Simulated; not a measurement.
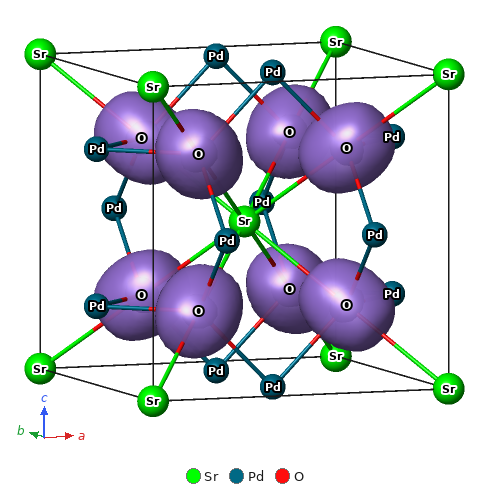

Figure. SrPd3O4. Isosurface of the electron localisation function at 0.65 (purple), seen slightly off an axis. Only the valence region is drawn (cores and ρ < 0.01 e/Å³ removed). Sticks mark near contacts.

Space group Pm-3n; computed pressure about 6 GPa in this cell.

The calculation used an electronic-structure code, DFT, PBE, plane-wave PAW, default files, scalar-relativistic, frozen cores not responding.

Core electrons are frozen (PAW), and the valence fields are smoothed inside the atomic spheres.

Input file:

```
crystal:
  lattice:
    - [5.826, 0.0, 0.0]
    - [0.0, 5.826, 0.0]
    - [0.0, 0.0, 5.826]
  atoms:
    - { symbol: Sr, position: [0.0, 0.0, 0.0] }
    - { symbol: Sr, position: [0.5, 0.5, 0.5] }
    - { symbol: Pd, position: [0.25, 0.0, 0.5] }
    - { symbol: Pd, position: [0.5, 0.75, 0.0] }
    - { symbol: Pd, position: [0.75, 0.0, 0.5] }
    - { symbol: Pd, position: [0.5, 0.25, 0.0] }
    - { symbol: Pd, position: [0.0, 0.5, 0.75] }
    - { symbol: Pd, position: [0.0, 0.5, 0.25] }
    - { symbol: O, position: [0.25, 0.25, 0.25] }
    - { symbol: O, position: [0.25, 0.75, 0.75] }
    - { symbol: O, position: [0.75, 0.75, 0.25] }
    - { symbol: O, position: [0.75, 0.25, 0.75] }
    - { symbol: O, position: [0.75, 0.75, 0.75] }
    - { symbol: O, position: [0.75, 0.25, 0.25] }
    - { symbol: O, position: [0.25, 0.25, 0.75] }
    - { symbol: O, position: [0.25, 0.75, 0.25] }
kpoints:
  mp_grid: { grid: [6, 6, 6] }
scf:
  occupations: { method: fermi_dirac, width: 0.05 }
hamiltonian:
  xc: pbe
  pseudopotentials: { kind: paw, frozen_core: stored }
output:
  forces: true
  stress: true
  populations: true
  efg:
    quadrupole_moments_barn: { Sr: 0.305, Pd: 0.66, O: -0.02558 }
    contact_densities: true
  write_density: true
  write_potential: true
  elf: true
  volumetric_format: npy
```

Command:

```sh
dft run input.yaml --threads 1 --pin off --max-ram 2560MiB --backend cpu --events-out ev --progress --plain --runs-dir out
```

Below, planes, directions and counts refer to the conventional cell (a = 5.83 Å, b = 5.83 Å, c = 5.83 Å, α = 90.00°, β = 90.00°, γ = 90.00°).

> What do the ELF domains correspond to?

The ELF exceeds this value in eight regions wrapped around O (the valence shell of each), counted in one cell of 16 atoms. Any copies at cell faces, edges or corners count once. Along the contacts the grid gives the following. Pd–O (2.06 Å): the ELF peaks at about 0.80 in the valence shell of O, 0.6 Å from its nucleus, and is about 0.15 at the midpoint (no shared electron pair shows on this line). Sr–O (2.52 Å): the ELF is about 0.10 at the midpoint (no shared electron pair shows on this line).

> Does the calculation make it a metal, or give it a gap?

It has no gap at the Fermi level in this calculation; for some compounds with open d or f shells that is a failure of the functional, or of the magnetic order tried, and not a property.

Timing: the run behind this (16 atoms in its input) needed 44 s on one thread of Arm Neoverse V1. The host was shared with other jobs. The program was a development build.
